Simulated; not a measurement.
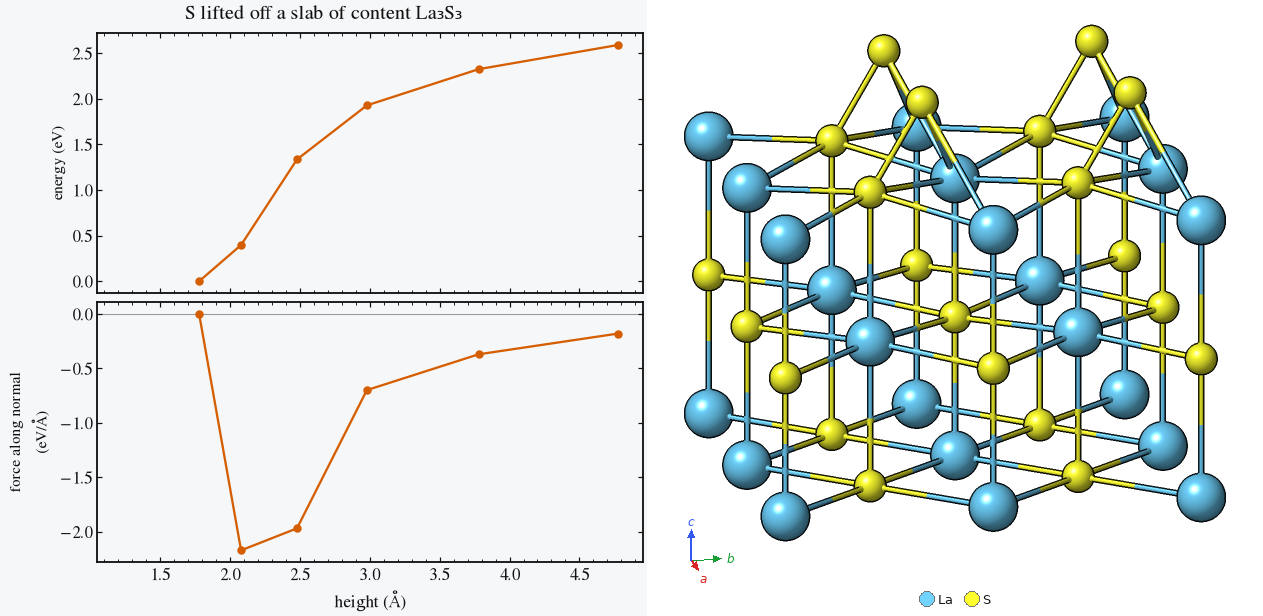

The figure shows the energy and force along normal against height for S lifted off a slab of content La₃S₃. The slab (repeated in the plane, vacuum cut away) is drawn beside the plot.

The given structure:
```xyz
7
Lattice="4.1594 0.0000 0.0000 0.0000 4.1594 0.0000 0.0000 0.0000 24.8823" Properties=species:S:1:pos:R:3 pbc="T T T"
La    0.0000    0.0000    8.5000
S     2.0797    2.0797    8.5000
La    2.0797    2.0797   11.4279
S     0.0000    0.0000   11.3130
La    0.0000    0.0000   14.1259
S     2.0797    2.0797   14.4618
S     2.0797    3.1195   16.2414
```

Method: energy and normal force of an adatom against its height over the highest atom of the given rigid slab, above its best place, energies count from the best place, plane waves with PAW datasets, Γ-centred k mesh. Level: PBE, no spin polarisation.

```
       setting             value
   wave cutoff            420 eV
        k mesh             7×7×1
   occupations          Gaussian
smearing width            0.1 eV
      boundary  dipole corrected
     adsorbate                 S
```

The points at height 1.229 Å and 1.479 Å are left out of the plot. What values does the calculation give there?

```csv
height (Å),energy (eV),force along normal (eV/Å)
1.229,3.836,18.6
1.479,0.837,6.6
```

Limits of the calculation: electrons spill into the vacuum; f shell without a Hubbard U; no spin polarisation, a magnetic state may lie lower; no spin-orbit coupling, which matters for these elements; without spin the lifted atom lies too high; xc potential rough in thin density.

Wall-clock times with 7 atoms in the input: PBE single point (7 runs), 23 to 40 s each; PBE relaxation, 67 s. They ran on 2 threads of Arm Neoverse V1. Launch command: `dft run input.yaml --threads 2 --pin off --max-ram 5632MiB --backend cpu --events-out ev --progress --plain --runs-dir out`. This isn't a like-for-like benchmark. The hosts were shared, so the times are rough. The program was a development build.
